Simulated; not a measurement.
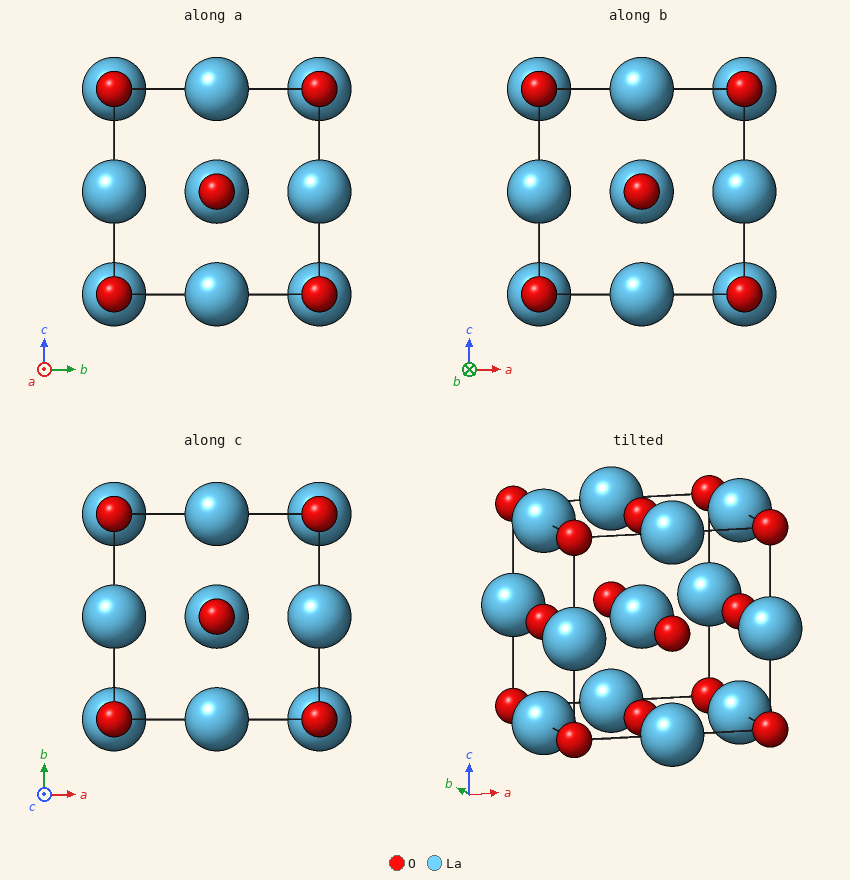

The image is a spheres-only drawing of a crystal, viewed along the a axis, along the b axis, along the c axis and slightly off an axis. Atoms at the boundary of the conventional unit cell (the box) are drawn once for each face, edge or corner they touch.

Lattice parameters: a = 5.2749 Å, b = 5.2749 Å, c = 5.2749 Å, α = 90.000°, β = 90.000°, γ = 90.000°.

Q: From the views, write a CIF with its space group and independent sites.

A:
```cif
data_structure
_symmetry_space_group_name_H-M 'F m -3 m'
_symmetry_Int_Tables_number 225
_cell_length_a 5.2749
_cell_length_b 5.2749
_cell_length_c 5.2749
_cell_angle_alpha 90.000
_cell_angle_beta 90.000
_cell_angle_gamma 90.000
_cell_volume 146.77
loop_
_atom_site_label
_atom_site_type_symbol
_atom_site_symmetry_multiplicity
_atom_site_Wyckoff_symbol
_atom_site_fract_x
_atom_site_fract_y
_atom_site_fract_z
_atom_site_occupancy
O1 O 4 a 0.0000 0.0000 0.0000 1
La1 La 4 b 0.5000 0.0000 0.0000 1
```

Provenance: a generated cell, made by putting these elements into a known structure type (the compound may or may not exist in this form); not relaxed. An electronic-structure calculation with the program was run on it.

At this level of theory the cell isn't at rest (stretched, at -8 GPa), so its distances can differ from those at equilibrium, the more so the softer the solid.

Run time: the run behind this (2 atoms in its input) took 9.2 s of wall time on one thread (processor not recorded). The program was a development build.
